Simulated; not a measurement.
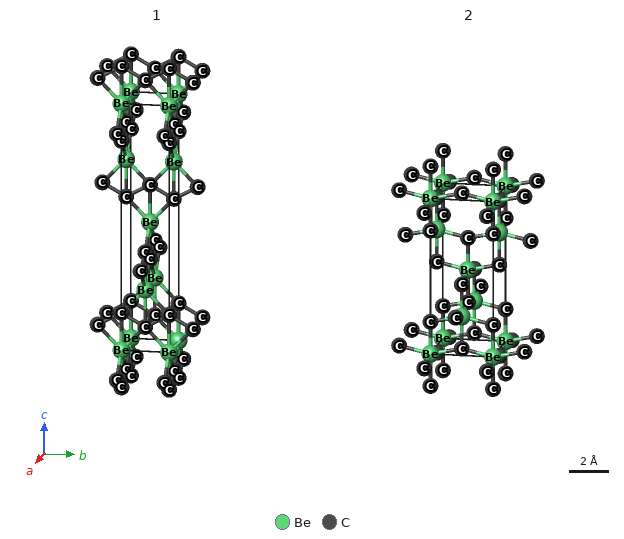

Two geometries of solid BeC2 (built on the anatase_141 type) (coarse preliminary run), drawn at one scale. One is the start of a relaxation, the other its converged end. The picture is a ball-and-stick view of the conventional cell (2 times the calculation's cell), seen slightly off an axis. Lengths and directions refer to the drawn axes.

The calculation used an electronic-structure code, DFT PBE, scalar-relativistic, plane waves, PAW. Settings: plane-wave cutoff 420 eV; k-point mesh 8 × 8 × 8; occupations gaussian; smearing width 0.1 eV; no spin polarisation; cell and atoms relaxed; force threshold 0.04 eV/Å; at most 70 steps.

> Which of the two is the end point?

Structure 1 is the relaxed one. Case: anatase type (I4_1/amd, No. 141). After 18 accepted moves (22 points after the start) the energy has fallen by 10.901 eV per cell of the calculation. The largest force component goes from 0.86 to 0.011 eV/Å. The pressure goes from 23.32 to 0.05 GPa. The line search rejected the trial step at point 11 of the run, counted from 0. The SCF was repeated 3 times at an unchanged geometry on a basis and grid sized afresh for the cell, which shifted the energy by 0.793 eV per cell of the calculation at most. The largest moves relative to the cell, 0.74 Å, are those of C atoms. Be stays in place. Cell: a = b 3.355 → 2.553 Å (−23.9 %), c 8.434 → 13.388 Å (+58.7 %). Volume −8.1 %. Among the contacts that change: C–C 2.170 → 1.458 Å, Be–C 1.743 → 2.025 Å, Be–C 1.717 → 1.838 Å. New near contacts form: C–C (2.17 → 1.46 Å). Among the angles between lasting bonds that change: C–Be–C 155.4° → 88.0°, Be–C–Be 155.4° → 88.0°, C–Be–C 102.3° → 136.0°. The space group stays I4_1/amd (No. 141). Cost: 62 s on 1 thread of Intel(R) Xeon(R) 6975P-C (Granite Rapids) (shared host), peak memory 0.36 GiB.
